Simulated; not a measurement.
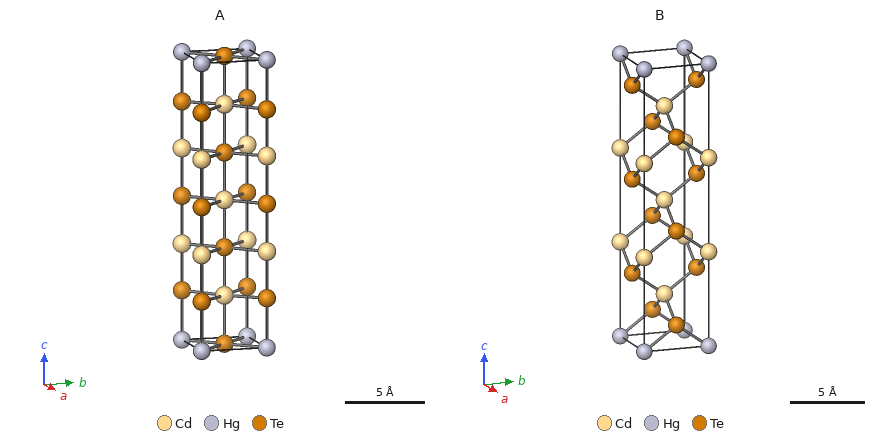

Two structures of Cd$_{5}$HgTe$_{6}$, each relaxed to rest (conventional cells in solid outline, small ones repeated, not to one scale). Method: DFT PBE, scalar-relativistic, plane waves, PAW, without spin polarisation.

Which structures are these?

Answer. A: 12 atoms a cell on a primitive tetragonal lattice, P4/mmm. B: 12 atoms a cell on a primitive tetragonal lattice, P-4m2.

What is the energy order of the two?

Answer. B is lower, by 173 meV/atom at this level of theory (energies at zero smearing). Volumes: A 28.8, B 36.3 Å³/atom.

One or both may be structure types tried for this composition rather than known phases.

Run times: of two timed runs behind this (PBE cell relaxation), the shorter needed 6.6 min of wall time and the longer 9.1 min, on one thread of Intel Xeon Platinum 8375C (Ice Lake). Shared hosts; development build.
